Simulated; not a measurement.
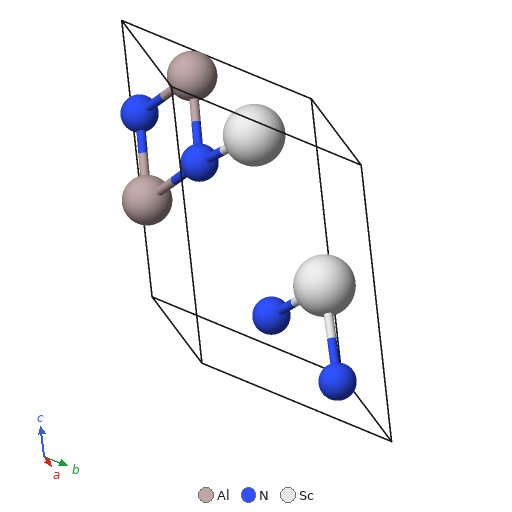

System: ScAlN₂, space group C2/m (No. 12) (cell built by us, not taken from a database). The picture shows the cell.

Input of the run:
```
crystal:
  lattice:
    - [5.234663699, -1.7332779897, -0.6892888847]
    - [5.234663699, 1.7332779897, -0.6892888847]
    - [-2.8702074386, 0.0, 5.4644392888]
  atoms:
    - { symbol: Al, position: [1.0251107588, 1.0251107588, 0.3630880469] }
    - { symbol: Al, position: [0.2873901654, 0.2873901654, 0.9494116318] }
    - { symbol: "N", position: [0.7879542315, 0.7879542315, 0.1058873744] }
    - { symbol: "N", position: [0.034110031, 0.034110031, 0.681050642] }
    - { symbol: Sc, position: [0.5360040464, 0.5360040464, 0.8653755794] }
    - { symbol: Sc, position: [0.7764981299, 0.7764981299, 0.4471273568] }
    - { symbol: "N", position: [0.2783875367, 0.2783875367, 0.6314477823] }
    - { symbol: "N", position: [0.5245451005, 0.5245451005, 0.2066115864] }
kpoints:
  mp_grid: { grid: [6, 6, 4] }
hamiltonian:
  xc: r2scan
scf:
  occupations: { method: fixed }
dielectric: {}
```

Command:
```bash
dft run input.yaml --threads 4 --pin off --max-ram 6451MiB --backend cpu --events-out ev --progress --plain --runs-dir out
```

Computed with an electronic-structure code: Born effective charges by linear response at the zone centre, in units of the proton charge, Cartesian axes of the given cell; DFT, r2SCAN, plane waves, PAW. Level: r2SCAN, no spin polarisation.

periodic directions 3; potentials PAW; wave cutoff 500 eV; k mesh 6×6×4.

Predict the mean Born effective charge of each atom. The cases: Al 1; Al 2; N 1; N 2; Sc 1; Sc 2; N 3; N 4.

Sc 1 and Sc 2 share the largest size, 3.23 e, and the charges add up to 0.00 e. N 1 and N 4 are equally anisotropic; for N 1: its diagonal components run from −3.50 to −2.54 e.

```
atom  mean Born effective charge (e)  Born charge xx (e)  Born charge zz (e)
Al 1                            2.89               3.294               2.801
Al 2                            2.89               3.294               2.801
 N 1                           -3.03              -3.500              -3.057
 N 2                           -3.10              -3.186              -2.846
Sc 1                            3.23               3.392               3.102
Sc 2                            3.23               3.392               3.102
 N 3                           -3.10              -3.186              -2.846
 N 4                           -3.03              -3.500              -3.057
```

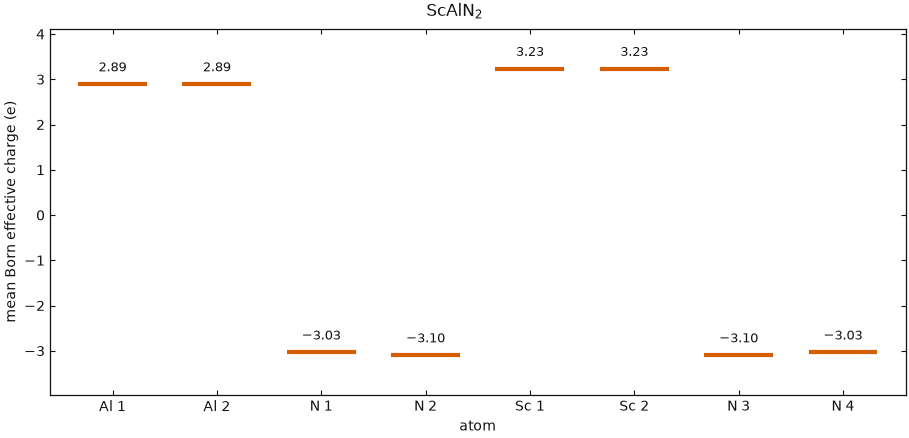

Caveats: structure snapped to symmetry.

Time and hardware: the run behind this (8 atoms in its input) took 3.4 min on 4 threads of Arm Neoverse V2, with a peak memory of 2.7 GiB. The host was shared, and the program was a development build.
